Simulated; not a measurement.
Input of the run:

```
crystal:
  lattice:
    - [3.91232405, 0.0, 0.0]
    - [0.0, 3.91232405, 0.0]
    - [0.0, 0.0, 3.91232405]
  atoms:
    - { symbol: V, position: [0.0, 0.0, 0.0], spin: 1.0 }
    - { symbol: O, position: [0.5, 0.0, 0.0] }
    - { symbol: O, position: [0.0, 0.5, 0.0] }
    - { symbol: O, position: [0.0, 0.0, 0.5] }
    - { symbol: Ba, position: [0.5, 0.5, 0.5] }
kpoints:
  mp_grid: { grid: [6, 6, 6], shift: [0, 0, 0] }
  band_path:
    path:
      - [0.0, 0.0, 0.0]
      - [0.0, 0.5, 0.0]
      - [0.5, 0.5, 0.0]
      - [0.0, 0.0, 0.0]
      - [0.5, 0.5, 0.5]
      - [0.0, 0.5, 0.0]
      - [0.5, 0.5, 0.5]
      - [0.5, 0.5, 0.0]
    npoints: 8
magnetization:
  spin_polarized: true
scf:
  occupations: { method: fermi_dirac, width: 0.0261 }
  lower_state_search: "off"
  max_iter: 200
hamiltonian:
  pseudopotentials: { kind: paw }
  xc: pbe
basis:
  ecutwfc: 420
  fft_grid_basis: typed
output:
  forces: true
  stress: true
  eigenvalues: true
  bader: true
  populations: true
  elf: true
  write_potential: true
  volumetric_format: npy
  dos:
    e_range: [-12, 8]
    de: 0.05
    projected: { site_lists: { Ba: [Ba], O: [O], V: [V] } }
checkpoint:
  read: saved_state
```

Predict the main features of the band structure and density of states. The path is Γ–X–M–Γ–R–X–R–M.

A metal: 3 bands cross the Fermi level along this path. Bands cross the Fermi level on Γ–X, X–M, M–Γ, Γ–R, R–X and X–R, and not on R–M. At X the nearest levels lie 0.75 eV below and 0.92 eV above the Fermi level. The density of states at the Fermi level is about 1.9 per eV and cell (mean within 0.25 eV), or 0.38 per atom.

The run may have settled in a state above the lowest, so this need not be the ground state. The structure was built from a prototype or by substitution, so it need not be a known phase. Some starting moments didn't survive the run.

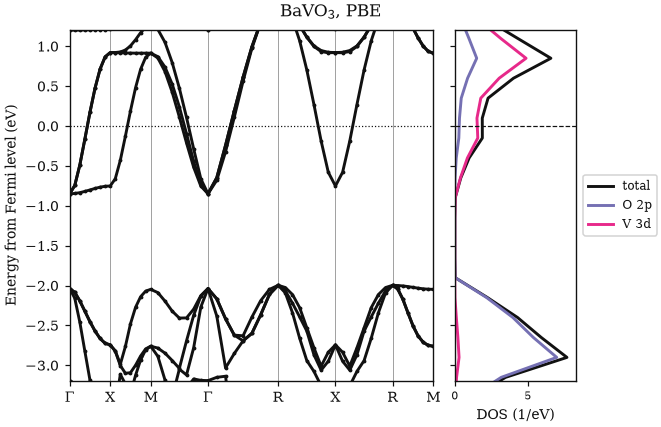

Band structure and density of states. Energies are counted from the Fermi level. The path runs straight from each named point to the next. The partial curves are projected on Löwdin-orthogonalised atomic shells.

Simulated data, not a measurement (program: the program).

The run behind this (5 atoms in its input) took 2.1 min on one thread (processor not recorded). The program was a development build.
